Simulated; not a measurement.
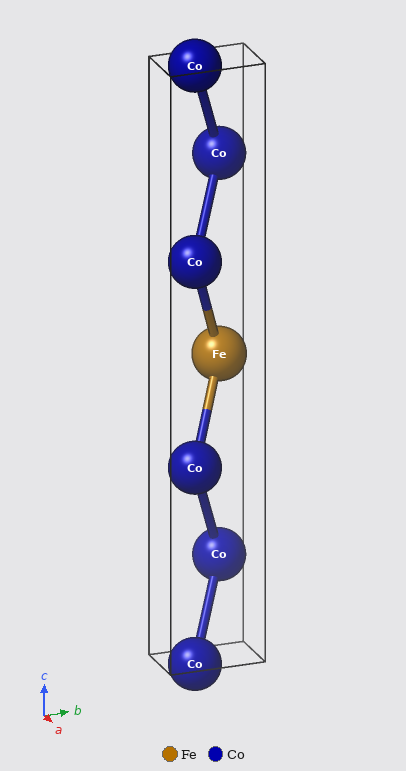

The image is a ball-and-stick drawing of a crystal, viewed slightly off an axis. The frame is the conventional unit cell; atoms at its boundary are shown with their periodic copies. Cell: a = 2.50 Å, b = 2.50 Å, c = 12.26 Å, α = 90.00°, β = 90.00°, γ = 120.00°.

The model was built from a structure type filled with these elements by a generator (whether the compound takes this form wasn't checked). Earlier steps of the study, as a rule a relaxation of our own, may have changed the cell and positions, so they can lie some per cent off the listed ones. The program was used for an electronic-structure calculation on it.

Explain the picture.

Answer. Formula: FeCo₅. Its lattice is primitive hexagonal, its space group P-6m2 (No. 187). In the cell are 1 Fe, 5 Co, which makes 1 formula unit. Each Fe has six Fe and six Co in an anticuboctahedral arrangement (about 2.5 Å to Fe, 2.6 Å to Co). Co takes three kinds of site: 2h with twelve Co in an anticuboctahedral arrangement at about 2.5 Å; 1e with twelve Co in an anticuboctahedral arrangement at about 2.5 Å; 2i with nine Co and three Fe in an anticuboctahedral arrangement (about 2.5 Å to Co, 2.6 Å to Fe). The bonds build a three-dimensional framework.

The calculation used an electronic-structure code, DFT PBE, scalar-relativistic, plane waves, PAW, with a kinetic-energy cutoff of 420 eV, k-grid 18×18×4, Gaussian smearing of 0.1 eV, collinear spins.

Which atoms carry magnetic moments in this run, and how do they order?

Answer. The state reached is ferromagnetic. Sizes: Fe 2.5 μB and Co 1.7 μB; net moment 10.5 μB in the run's cell of 6 atoms.

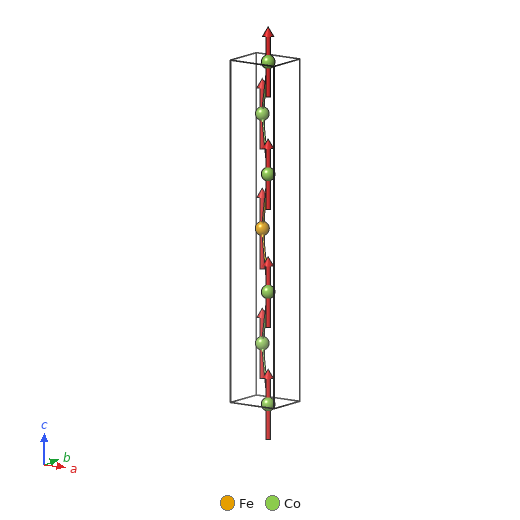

Site moments above 0.25 μB as arrows, small induced ones on non-metal atoms left out (red along the largest or up, blue against, purple across). The run's cell of 6 atoms is drawn.

What does the calculation say: metal or gapped?

Answer. No gap: in this calculation bands cross the Fermi level.

What are the atomic charges by Bader's partition?

Answer. Fe +0.09 e; Co -0.05 to 0.00 e.

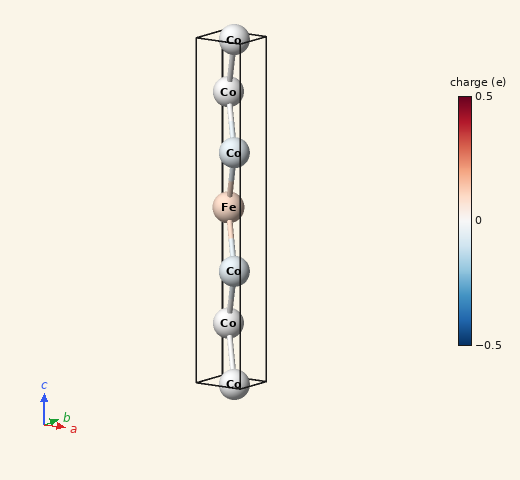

The atoms coloured by those charges. The run's cell of 6 atoms is drawn.

Are forces and stress small enough to call this relaxed?

Answer. Yes. All forces vanish to within 0.01 eV/Å. The pressure is 0.0 GPa, close to zero.
